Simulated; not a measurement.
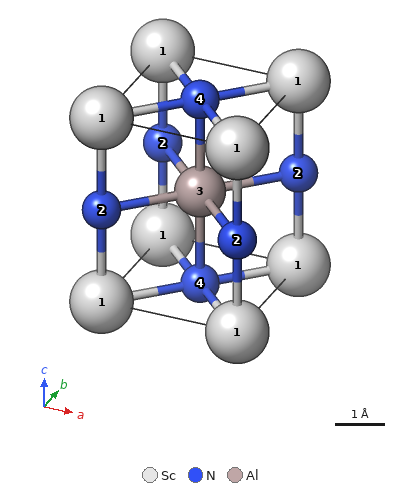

Fig. 1: The structure (ball-and-stick view of the cell of the calculation, seen at an oblique angle; atoms are numbered from 1 in the order of the input). Near neighbours in the crystal (not all of them lie inside the picture): Sc has 6 N at 2.15 to 2.16 Å; N has 4 Al at 2.15 Å and 2 Sc at 2.16 Å; Al has 6 N at 2.15 to 2.16 Å; N has 2 Al at 2.16 Å and 4 Sc at 2.15 Å.

## GW calculation, with input and output: ScAlN₂

The run: GW calculation of ScAlN₂ (P4/mmm, 4 atoms in the cell). Method and program: G0W0 on PBE, plane waves, PAW, no spin polarisation.

The structure was built on a prototype by a generator; it need not be a known phase. The geometry comes from this level: r2SCAN. It belongs to a series of runs on one base structure; here: bands and screening cutoff. Figures and captions count atoms from 1; the log counts them from 0 in places.

**What the program printed**
```
Engine: dft, aarch64-unknown-linux-gnu
Pseudopotentials: kind: paw
Pseudopotential: Sc, paw, valence charge 11, recommended cutoff 420 eV (normal), Sc.paw
Pseudopotential: N, paw, valence charge 5, recommended cutoff 420 eV (normal), N.paw
Pseudopotential: Al, paw, valence charge 3, recommended cutoff 420 eV (normal), Al.paw
Functional definition: PBE
  parameter kappa = 0.804
  parameter beta = 0.06672455060314922
  exchange = pbe_x(kappa = kappa, mu = beta*pi^2/3)
  correlation = pbe_c(beta = beta)
Crystal: 4 atoms, lattice volume = 40.035 Å³
Basis set: ecut = 420 eV, 775 PW (Γ)
Bands: 16, of which v1, the nominal top of the filled ones, is band 12 counted from 1 (11 counted from 0)
Symmetry: 16 space group operations
Space group: P4/mmm (ITA 123), of the structure as read, at distance tolerance 3.4e-5 Å
k-points: 18 of 64
Non-local potential: Sc, projectors of the file, l = 0: 3, l = 1: 2, l = 2: 3, l = 3: 1
Non-local potential: N, projectors of the file, l = 0: 2, l = 1: 2, l = 2: 1
Non-local potential: Al, projectors of the file, l = 0: 2, l = 1: 2, l = 2: 1
PAW form: soft (Blöchl's): semilocal exchange-correlation on the pseudo side does not see the compensation charge
PAW one-centre angular grid: Sc, 590 points (default); XC on 64 Gauss nodes
PAW one-centre angular grid: N, 110 points (default); XC on 64 Gauss nodes
PAW one-centre angular grid: Al, 110 points (default); XC on 64 Gauss nodes
Initial density: superposition of atomic densities (neutral atoms: chi_scale 0, normalization atom), corrected by the library's trained network
Initial wavefunctions: pseudopotential atomic-orbital guess
Functional: x = pbe(κ = 0.804, μ = 0.2195149727645171), c = pbe(β = 0.06672455060314922)
SCF iter   1: F=—  HF=-3446.723792 eV  |F-HF|=—  |Δ(HF+E_count)|=         —  Δρ=2.96e-3  dr2=3.75e-3  ethr=1.77e-3  ⟨swp⟩=4.0  Hψ=1301  notcnv=0  defer=20
preconditioner: auto → none  [insulator: Δε(μ)=0.691 eV  Ē_g=15.918 eV  n_scr=6 (ndim 8)  ℏωp=27.5 eV  f_vac=0.000  ε∞_Penn≈4.0]
SCF iter   2: F=—  HF=-3446.722782 eV  |F-HF|=—  |Δ(HF+E_count)|=   1.01e-3  Δρ=1.81e-3  dr2=8.93e-4  ethr=1.56e-5  ⟨swp⟩=2.0  Hψ=587  notcnv=0  defer=34
SCF iter   3: F=—  HF=-3446.722649 eV  |F-HF|=—  |Δ(HF+E_count)|=   1.33e-4  Δρ=6.50e-4  dr2=1.22e-4  ethr=3.72e-6  ⟨swp⟩=2.0  Hψ=460  notcnv=0  defer=35
SCF iter   4: F=—  HF=-3446.722665 eV  |F-HF|=—  |Δ(HF+E_count)|=   1.57e-5  Δρ=2.68e-4  dr2=1.57e-5  ethr=5.07e-7  ⟨swp⟩=2.4  Hψ=460  notcnv=0  defer=19
SCF iter   5: F=—  HF=-3446.722672 eV  |F-HF|=—  |Δ(HF+E_count)|=   7.18e-6  Δρ=8.90e-5  dr2=3.20e-6  ethr=6.55e-8  ⟨swp⟩=2.0  Hψ=410  notcnv=0
SCF iter   6: F=-3446.722672 eV  HF=-3446.722672 eV  |F-HF|=5.99e-8  |Δ(HF+E_count)|=   2.16e-7  Δρ=2.36e-5  dr2=9.99e-8  ethr=4.17e-10  ⟨swp⟩=3.4  Hψ=1086  notcnv=0
SCF 1 converged in 6 iterations: F = -3446.722672 eV  dr2 = 9.99e-8
  greatest PAW one-centre occupation: 0.998 electrons in one spin orbital (limit 2), on the Sc atom at site 0 (counted from 0), in its partial waves of l = 0
```

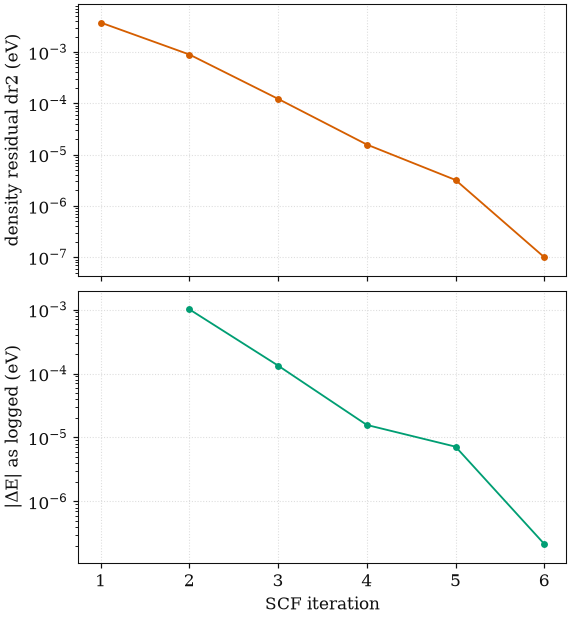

Fig. 2: Convergence of the self-consistent field: density residual dr2 and size of the energy change against the SCF iteration. The residual falls at every step.

```
NSCF: frozen V_eff on 18 k-points
G₀W₀ screening: q 1/18
G₀W₀ screening: q 2/18 (q-point 5)
G₀W₀ screening: q 3/18 (q-point 11)
G₀W₀ screening: q 4/18 (q-point 14)
G₀W₀ screening: q 5/18 (q-point 4)
G₀W₀ screening: q 6/18
G₀W₀ screening: q 7/18 (q-point 8)
G₀W₀ screening: q 8/18 (q-point 10)
G₀W₀ screening: q 9/18 (q-point 12)
G₀W₀ screening: q 10/18 (q-point 13)
G₀W₀ screening: q 11/18 (q-point 15)
G₀W₀ screening: q 12/18 (q-point 2)
G₀W₀ screening: q 13/18 (q-point 7)
G₀W₀ screening: q 14/18 (q-point 9)
G₀W₀ screening: q 15/18 (q-point 17)
G₀W₀ screening: q 16/18 (q-point 3)
G₀W₀ screening: q 17/18 (q-point 16)
G₀W₀ screening: q 18/18
G₀W₀ self-energy: k 1/7
G₀W₀ self-energy: k 2/7
G₀W₀ self-energy: k 3/7
G₀W₀ self-energy: k 4/7
G₀W₀ self-energy: k 5/7
G₀W₀ self-energy: k 6/7
G₀W₀ self-energy: k 7/7
SCF converged after 6 iterations
Free energy (F): -3446.722672 eV
Harris-Foulkes:  -3446.722672 eV  (|F-HF|=5.99e-8)
Internal energy: -3446.722672 eV  (E = F + TS)
E sigma→0 (E₀):  -3446.722672 eV
Fermi energy:    12.012609 eV
--- Per-component energies (eV) ---
  E_band       = -59.082426
  E_kinetic    = 556.879681
  E_local      = -1135.921027  (includes V_loc(G=0)·N_el)
  E_nonlocal   = 178.850383
  E_hartree    = 407.706275
  E_xc         = -269.588465
  E_vxc        = -318.240987  (∫ρ·V_xc dr)
  E_paw        = -1676.099415  (= ΣΔE_a)
  E_vpaw       = -156.061659  (= ΣTr[D̂ρ^β])
  E_aug_tail   = 0.000205  (compensation charges beyond the density's cutoff)
  E_ewald      = -1508.550307
  E_smearing   = -0.000000  (= −TS)
  E_closure    = 0.000000  (closes the sum)
  Σ components = -3446.722672   (vs F -3446.722672, Δ=0.00e0)
--- Band table (eV; the first three rows and the last of 18) ---
  k-point 0: bands = ["-35.7886", "-14.5858", "-14.2943", "-14.2943", "-3.6410", "-1.2601", "6.8279", "9.8901", "9.8901", "11.9689", "12.0126", "12.0126", "12.6834", "14.3975", "15.9019", "15.9019"]
  k-point 1: bands = ["-35.7880", "-14.6250", "-14.2933", "-14.2933", "-3.2379", "-1.5088", "6.9688", "9.8419", "9.8419", "10.1622", "11.7410", "11.7410", "12.8133", "15.6482", "16.5924", "16.5924"]
  k-point 2: bands = ["-35.7875", "-14.6636", "-14.2922", "-14.2922", "-2.4966", "-2.1035", "7.9799", "7.9913", "9.7881", "9.7881", "11.5357", "11.5357", "12.9571", "16.6952", "17.2692", "17.2739"]
  k-point 17: bands = ["-35.6764", "-14.7184", "-14.7184", "-14.5200", "-1.4807", "-0.4923", "6.3460", "6.3460", "7.8481", "9.1823", "9.7666", "9.7666", "15.9499", "15.9499", "17.5898", "18.2631"]
--- G₀W₀: contour deformation, 8 samples at zero and on the imaginary axis and 1 off it, 64 q-points, 150 empty bands' worth ---
  eigenvalues of the whole cell's RPA ε∞ on this k-mesh (on a slab, of 1 + 4πα/V) = 8.0587, 25.3154, 25.3154; static W/v taken at q = 0 is 0.036762
  bands read: the sum over 162 bands ends inside a degenerate multiplet in 1 slot, whose members it reads at an even weight; the widest, k=1: bands 162 to 163 (counted from 1) at 1/2 each
  gw.qp_kpoints: band_edges: 7 of 18 stored k-points solved, in 1 pass; an edge of the gap read off the rows below is read off those points alone
    valence top: of the k-points left out ik 3 came nearest to being solved in a further pass, in band 12 (counted from 1, as in the quasiparticle table): it holds the edge there only if its correction is more favourable than any solved in that band by at least 0.831 eV; those differ by 0.142 eV
    conduction bottom: of the k-points left out ik 16 came nearest to being solved in a further pass, in band 14 (counted from 1, as in the quasiparticle table): it holds the edge there only if its correction is more favourable than any solved in that band by at least 1.732 eV; those differ by 1.077 eV
  `?` marks the rows in doubt; gw_qp.tsv's column doubts and the gw_qp event give each row's grounds
    ik  band        ε_KS         Σx   Σc(E_QP)       V_xc       Z   E_QP_lin       E_QP  E_QP is
     0    11     12.0126   -21.7458     3.0653   -18.4579  0.7154    11.7862    11.7900  root
     0    12     12.0126   -21.7458     3.0653   -18.4579  0.7154    11.7862    11.7900  root
     0    13     12.6834    -9.1844    -5.3714   -15.1826  0.7410    13.3982    13.3102  root
     0    14     14.3975   -10.9981    -4.3188   -15.7875  0.7468    14.8940    14.8681  root
     1    11     11.7410   -21.6433     3.1505   -18.2463  0.7142    11.4898    11.4945  root
     1    12     11.7410   -21.6433     3.1505   -18.2463  0.7142    11.4898    11.4945  root
     1    13     12.8133    -9.3247    -5.4371   -15.4613  0.7393    13.5677    13.5128  root ?
     1    14     15.6482   -11.1629    -4.5928   -16.2883  0.7388    16.2204    16.1807  root
     2    11     11.5357   -21.7396     3.3099   -18.1495  0.7127    11.2491    11.2555  root
     2    12     11.5357   -21.7396     3.3099   -18.1495  0.7127    11.2491    11.2555  root
     2    13     12.9571    -9.5049    -5.5532   -15.8100  0.7371    13.7600    13.7090  root
     2    14     16.6952   -12.9445    -6.0950   -20.5871  0.7211    18.0882    18.2429  root ?
     8    11     10.3775   -20.3949     3.1037   -16.9314  0.7141    10.0058    10.0177  root
     8    12     10.5399   -20.2336     2.9683   -16.9250  0.7149    10.1891    10.1996  root
     8    13     16.8114    -7.9587    -4.8421   -13.1310  0.7494    17.1515    17.1416  root
     8    14     17.1767   -10.7874    -7.6229   -19.7600  0.6789    18.4460    18.5263  root ?
     9    11     10.8914   -21.0751     3.0902   -17.7055  0.7127    10.6055    10.6120  root
     9    12     11.1676   -21.6906     3.4259   -17.9118  0.7150    10.8033    10.8147  root
     9    13     14.3930    -9.0662    -5.9845   -15.8732  0.7336    15.2723    15.2155  root ?
     9    14     16.5322   -11.3936    -6.6726   -19.1646  0.6995    17.6582    17.6306  root ?
    11    11      9.9677   -20.7838     3.4170   -17.0145  0.7059     9.6036     9.6154  root
    11    12     10.6605   -20.3944     3.0182   -17.0225  0.7154    10.2953    10.3068  root
    11    13     16.5632   -11.0037    -7.0349   -19.2762  0.6935    17.7620    17.8007  root ?
    11    14     16.5928   -11.4892    -6.7235   -19.3403  0.6970    17.7362    17.7203  root ?
    15    11     10.7758   -21.8168     3.4881   -17.9745  0.7104    10.4100    10.4216  root
    15    12     11.2508   -22.2746     3.6077   -18.3025  0.7148    10.8738    10.8864  root
    15    13     13.2116    -8.6047    -5.4093   -14.6255  0.7450    13.8981    13.8232  root
    15    14     13.2116    -8.6047    -5.4093   -14.6255  0.7450    13.8981    13.8232  root
```

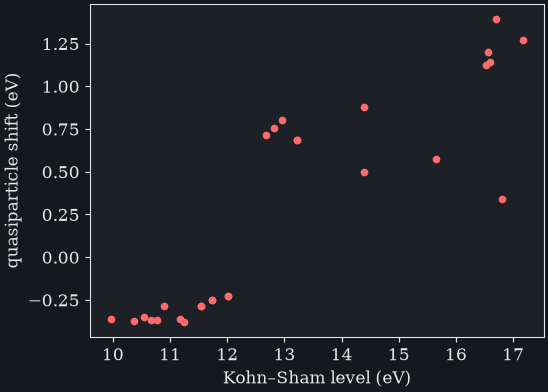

Fig. 3: Quasiparticle corrections (linearised) against the Kohn–Sham levels, for the bands and k-points computed. On this mesh the gap goes from 0.67 to 1.52 eV.

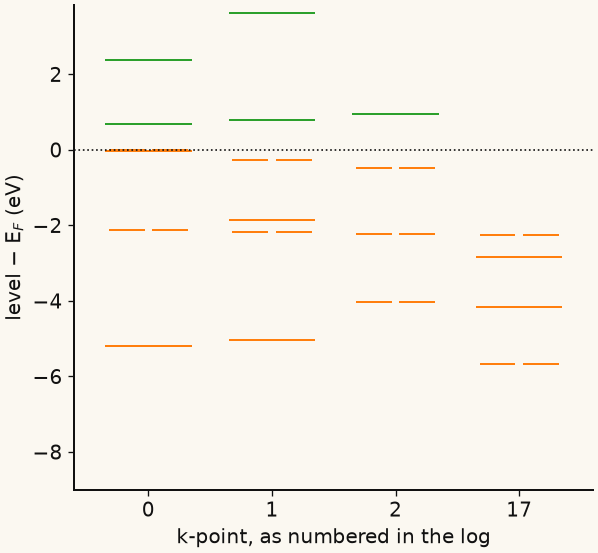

Fig. 4: Kohn–Sham levels near the Fermi level (dotted) at the few k-points that the log prints; levels within 0.02 eV of each other stand side by side. Among these points the highest filled and lowest empty levels are 0.67 eV apart, which is the gap on the mesh.

The run was set up as follows.

**The input**
```yaml
crystal:
  lattice:
    - [3.044608544, 0.0, 0.0]
    - [0.0, 3.044608544, 0.0]
    - [0.0, 0.0, 4.318980781]
  atoms:
    - { symbol: Sc, position: [0.0, 0.0, 0.0] }
    - { symbol: "N", position: [0.0, 0.0, 0.5] }
    - { symbol: Al, position: [0.5, 0.5, 0.5] }
    - { symbol: "N", position: [0.5, 0.5, 0.0] }
kpoints:
  mp_grid: { grid: [4, 4, 4] }
hamiltonian:
  xc: pbe
scf:
  occupations: { method: fixed }
gw:
  n_empty_bands: 150
  ecut_chi: 140
  qp_bands: [v2, c2]
  qp_kpoints: band_edges
  screening: { model: contour_deformation }
```

Command:
```bash
dft run input.yaml --threads 2 --pin off --max-ram 3686MiB --backend cpu --events-out ev --progress --plain --runs-dir out
```

**Key numbers**

- outcome: converged
- space group (tolerance 0.01 Å): P4/mmm (123)
- electrons treated: 24
- free energy: −3446.7227 eV
- Fermi energy: 12.013 eV
- gap on the k-point mesh: 0.67 eV
- quasiparticle gap on the mesh: 1.52 eV
- hardware: 2 threads of Arm Neoverse V1, 24 GiB of memory available, shared host
- wall time: 23 s (CPU time 46 s)
- peak memory: 0.37 GiB

The GW levels are not extrapolated in basis or mesh.
